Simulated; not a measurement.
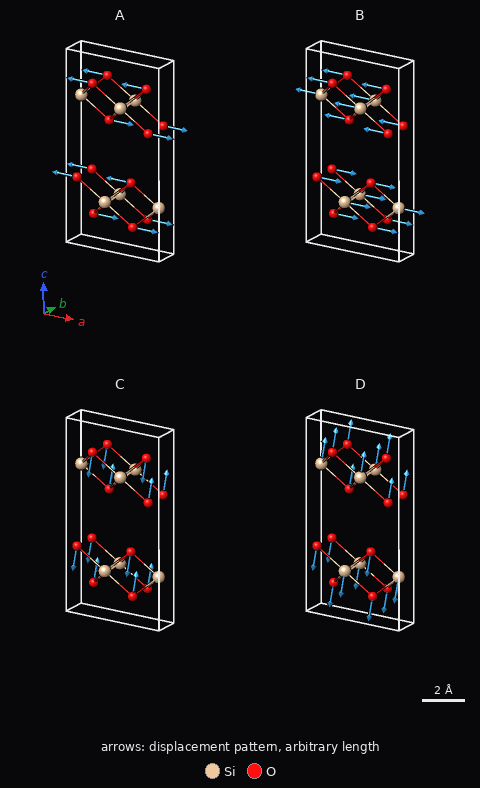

Four optical modes of crystalline SiO₂ (a generated structure) at the zone centre, in no order (one member of each degenerate set). The blue arrows give the relative displacements of the atoms. The picture is a ball-and-stick view of the conventional cell (2 times the calculation's cell), seen slightly off an axis. Lengths and directions refer to the drawn axes.

Method: DFT PBE+D3(BJ), scalar-relativistic, plane waves, PAW. Set-up: plane-wave cutoff 420 eV; k-point mesh 10 × 10 × 4; occupations fixed; no spin polarisation.

Frequencies are those without the non-analytic (LO–TO) term.

Question: Order them from the lowest to the highest frequency (imaginary ones first).

Answer: B (34 cm⁻¹), D (82 cm⁻¹), A (538 cm⁻¹), C (693 cm⁻¹). B, doubly degenerate: All motion is along a; whole layers move rigidly against one another; the kinetic energy is shared as O 53 %, Si 47 %. D, A_g: All motion is along [1 0 3]; whole layers move rigidly against one another; the kinetic energy is shared as O 53 %, Si 47 %. A, doubly degenerate: The Si atoms hardly move; atoms of one kind move against one another, with no net shift of their sublattice; it stretches short O–Si bonds (1.80 Å). C, A_g: The Si atoms stay at rest; all motion is along [1 0 3]; atoms of one kind move against one another, with no net shift of their sublattice.

Timing: the PBE+D3(BJ) phonon run behind this needed 2.6 min on one thread of Intel Xeon 6975P-C (Granite Rapids), with a peak memory of 1.2 GiB. Launch command: `dft run input.yaml --threads 1 --pin off --max-ram 2560MiB --backend cpu --events-out ev --progress --plain --runs-dir out`. The host was shared with other jobs. The program was a development build.
